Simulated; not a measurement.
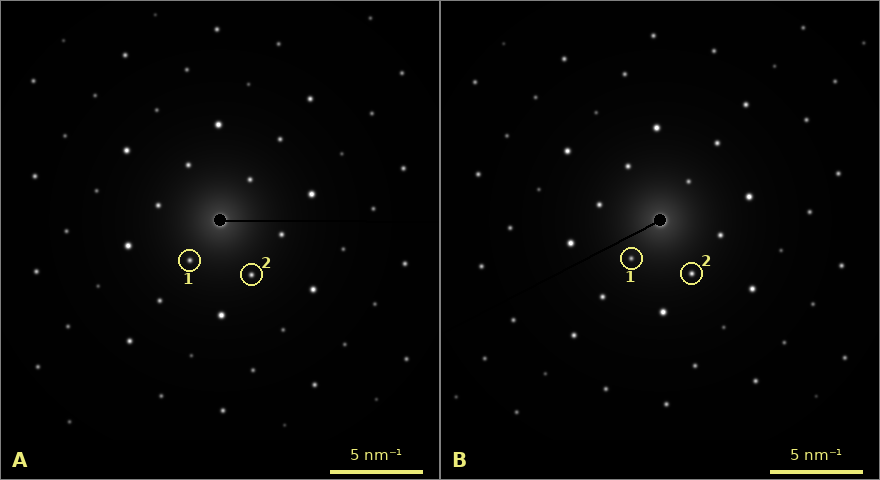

Kinematic electron diffraction patterns (300 kV, B = 0.5 Å², same scale) along [100] of the run's own cell, for the start and the end of one relaxation of In2O with the program, DFT PBE, scalar-relativistic, plane waves, PAW. k mesh 6×6×12. The start is a generated model structure, and the relaxation ends in the nearest stationary point of its symmetry, not necessarily the ground state. Spot 1 is 0 -2 0 and spot 2 is 0 -1 -1 in both.

Start structure:

```
CELL_PARAMETERS angstrom
7.29380 0.00000 0.00000
0.00000 7.29380 0.00000
0.00000 0.00000 3.15695
ATOMIC_POSITIONS crystal
In 0.33915 0.33915 0.00000
In 0.16085 0.83915 0.50000
In 0.66085 0.66085 0.00000
In 0.83915 0.16085 0.50000
O 0.00000 0.00000 0.00000
O 0.50000 0.50000 0.50000
```

Question: Which pattern belongs to the start structure, and which to the relaxed one?

Answer: A is the start: its cell gives d(1) = 3.647 Å, d(2) = 2.897 Å and an angle of 66.6°. B is the relaxed structure, with d(1) = 3.829 Å (+5.0 %), d(2) = 2.940 Å (+1.5 %) and 67.4°.

Question: Name reflections whose intensity changes strongly on relaxation.

Answer: 0 7 -1 goes from 5.3 to 11 % of the strongest spot; 0 2 0 goes from 21 to 11 % of the strongest spot; 0 4 0 goes from 17 to 31 % of the strongest spot.

Question: Summarise the relaxation behind the change.

Answer: The volume changed by +11.2 % to 31.13 Å³ an atom; with the mean shift removed, the atoms moved by up to 0.09 Å relative to the cell (In most); the space group stayed P4_2/mnm (No. 136); the free energy fell by 4.1 meV an atom. Relaxed cell: a = 7.659 Å, b = 7.659 Å, c = 3.184 Å, α = 90.00°, β = 90.00°, γ = 90.00°.

The PBE cell relaxation behind this (6 atoms in its input) needed 3.6 min of wall time on one thread of Intel Xeon Platinum 8259CL (Skylake/Cascade Lake), with a peak memory of 0.7 GiB. Command: `dft run input.yaml --threads 1 --pin off --max-ram 2560MiB --backend cpu --events-out ev --progress --plain --runs-dir out`. The host was shared, so the time is rough. The program was a development build.
